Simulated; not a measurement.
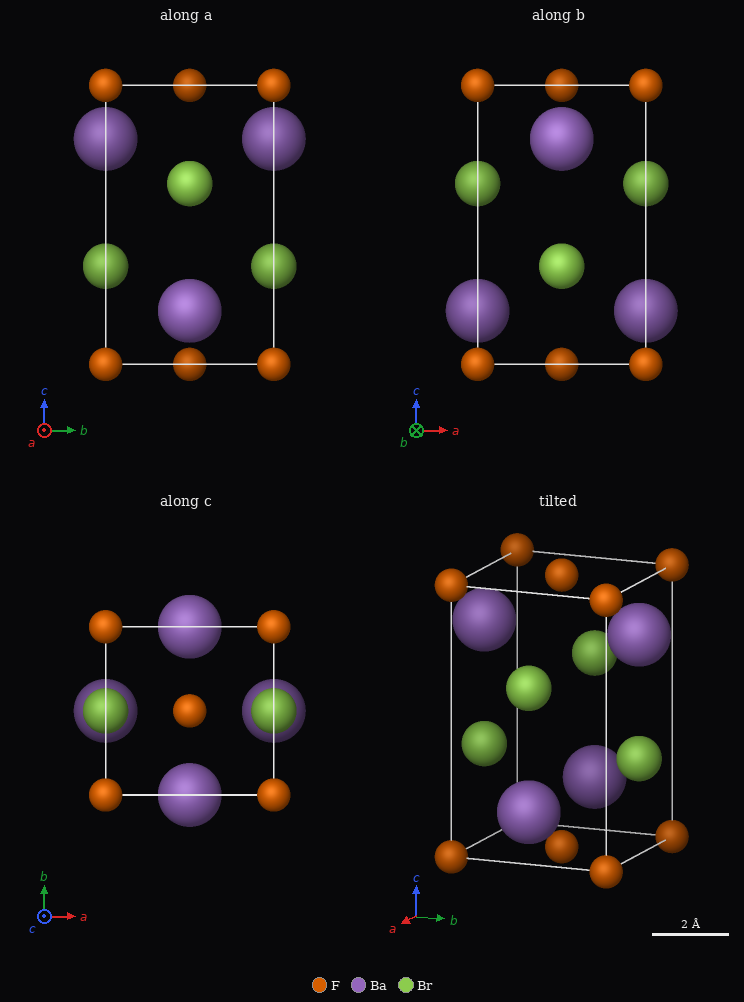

This spheres-only model is shown along the a axis, along the b axis, along the c axis and slightly off an axis. Thin lines show the conventional unit cell, with boundary atoms drawn in all their periodic places.

Lattice parameters: a = 4.456 Å, b = 4.456 Å, c = 7.389 Å, α = 90.00°, β = 90.00°, γ = 90.00°. Put a along x and b in the xy plane.

**Give the structure in the form of a POSCAR file, with free fractional coordinates to two decimals.**

```
F Ba Br
1.0
     4.456    0.000    0.000
     0.000    4.456    0.000
     0.000    0.000    7.389
F Ba Br
2 2 2
Direct
  0.50 0.50 0.00
  0.00 0.00 0.00
  0.50 0.00 0.81
  0.00 0.50 0.19
  0.50 0.00 0.35
  0.00 0.50 0.65
```

The model was built from a structure type filled with these elements by a generator (whether the compound takes this form wasn't checked). A relaxation with DFT, PBEsol, plane waves, PAW gave the geometry drawn.

Timing: the PBEsol relaxation behind this (6 atoms in its input) took 21 s on 4 threads of Arm Neoverse V1, with a peak memory of 0.55 GiB. The host was shared, and the program was a development build.
